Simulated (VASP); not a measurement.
The VASP input:

INCAR:
```
SYSTEM = MgS
  PREC = Accurate
  ENCUT = 700
  EDIFF = 1E-7
  ISMEAR = 0
  SIGMA = 0.02
  LREAL = .FALSE.
  LASPH = .TRUE.
  NELM = 60
  ALGO = Fast
  ISIF = 2
  LWAVE = .FALSE.
  LCHARG = .FALSE.
  GGA = PE
  NBANDS = 11
```

KPOINTS:
```
Automatic mesh
0
G
  10 10 10
  0 0 0
```

POSCAR:
```
MgS                                     
1.0
   -0.0000000000      2.6117009349      2.6117009349
    2.6117009349      0.0000000000      2.6117009349
    2.6117009349      2.6117009349      0.0000000000
  Mg              S             
     1     1
Direct
     0.0000000000000000    0.0000000000000000    0.0000000000000000
     0.5000000000000000    0.5000000000000000    0.5000000000000000
```

KPOINTS_OPT:
```
path GXWKGLUWLK,UX
20
line-mode
reciprocal
 0.0000000000  0.0000000000  0.0000000000  G
 0.5000000000  0.0000000000  0.5000000000  X

 0.5000000000  0.0000000000  0.5000000000  X
 0.5000000000  0.2500000000  0.7500000000  W

 0.5000000000  0.2500000000  0.7500000000  W
 0.3750000000  0.3750000000  0.7500000000  K

 0.3750000000  0.3750000000  0.7500000000  K
 0.0000000000  0.0000000000  0.0000000000  G

 0.0000000000  0.0000000000  0.0000000000  G
 0.5000000000  0.5000000000  0.5000000000  L

 0.5000000000  0.5000000000  0.5000000000  L
 0.6250000000  0.2500000000  0.6250000000  U

 0.6250000000  0.2500000000  0.6250000000  U
 0.5000000000  0.2500000000  0.7500000000  W

 0.5000000000  0.2500000000  0.7500000000  W
 0.5000000000  0.5000000000  0.5000000000  L

 0.5000000000  0.5000000000  0.5000000000  L
 0.3750000000  0.3750000000  0.7500000000  K

 0.6250000000  0.2500000000  0.6250000000  U
 0.5000000000  0.0000000000  0.5000000000  X
```

System: rocksalt MgS, space group Fm-3m (No. 225), 2 atoms in the primitive cell.

Level of theory: PBE, VASP PAW PBE potentials, release 64 (Mg, S), no spin polarisation, no spin-orbit coupling, 10×10×10 k mesh, 700 eV cutoff, Gaussian smearing of 0.02 eV; code VASP.

What does the calculation give for the electronic structure? The path is Γ–X–W–K–Γ–L–U–W–L–K|U–X.

A semiconductor. The gap along this path is 2.75 eV and indirect, from the valence-band top at Γ to the conduction-band bottom at X; the smallest direct gap is 3.62 eV, at Γ. Three bands meet at the valence-band top at Γ: it is triply degenerate (spin aside). The top valence band spans 2.3 eV and the lowest conduction band 3.4 eV. The direct gaps are 4.41 eV at X, 5.23 eV at U and 3.62 eV at Γ.

LDA, GGA and most meta-GGA functionals understate gaps.

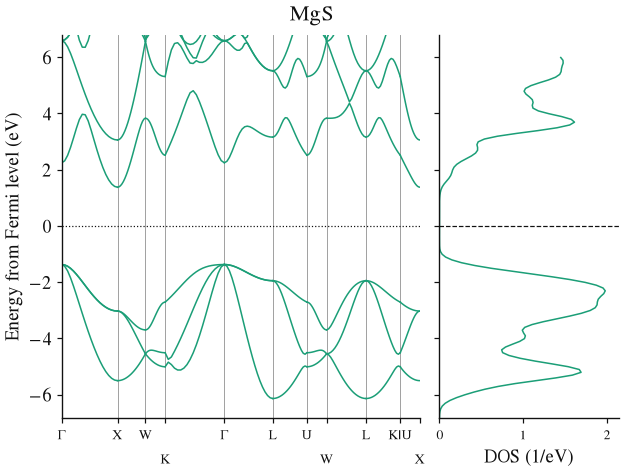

Band structure and density of states. Energies are counted from the Fermi level, put mid-gap where there is a gap. The DOS curve is built from the levels of the k mesh with Gaussians 0.55 eV wide, which also blur the band edges; ripples of that width can come from the mesh.

The PBE band structure behind this (2 atoms in its input) took 66 s of wall time on one MPI rank of Intel Xeon Platinum 8488C (Sapphire Rapids). Launch command: `mpirun -np 1 vasp_std > vasp.out`. The host was shared, so the time is rough.
